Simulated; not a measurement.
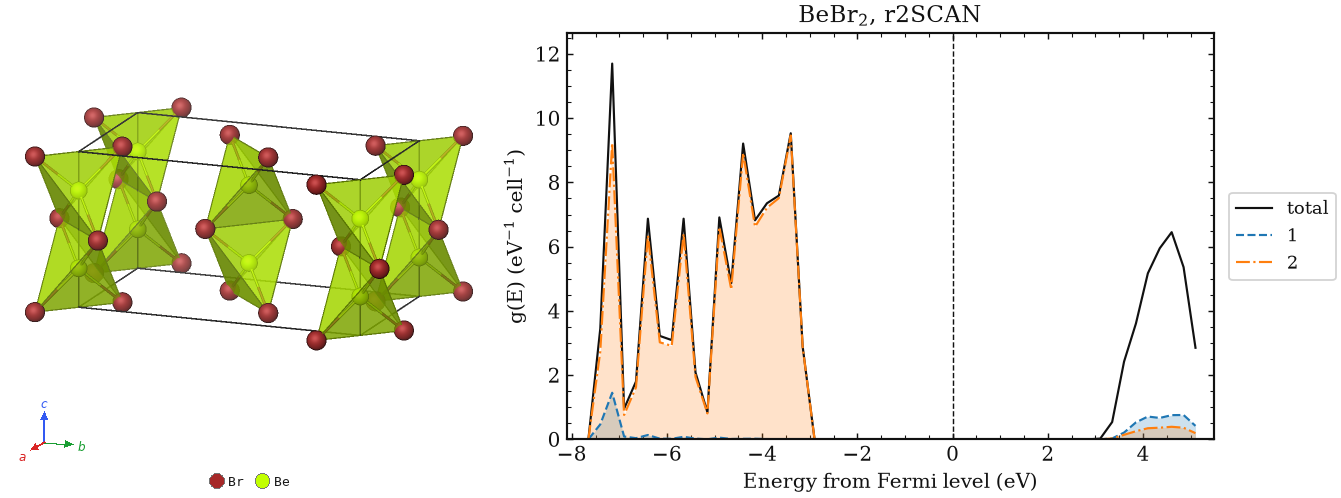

Density of states, beside the structure. Energies are counted from the Fermi level. The partial curves are projected on Löwdin-orthogonalised atomic shells; they sum to less than the total at higher energies, where shells without a projector contribute.

The material is BeBr₂, space group Ibam (No. 72), 6 atoms in the cell.

Computed with an electronic-structure code: DFT with r2SCAN, PAW plane waves, no spin polarisation, 5×5×5 k mesh, 500 eV cutoff, Fermi-Dirac smearing of 0.011 eV.

Assign each number in the legend. The candidates: Be 2s, Br 4p.

1 is Be 2s; 2 is Br 4p.

Is there a gap at the Fermi level, and how wide?

There is a gap; over the k points computed it is 6.06 eV.

The structure was built from a prototype or by substitution, so it need not be a known phase. The atoms aren't at rest in this cell (largest force 1.0 eV/Å), so the relaxed material can differ.

Run time: the run behind this (6 atoms in its input) took 71 s of wall time on one thread (processor not recorded). The program was a development build.
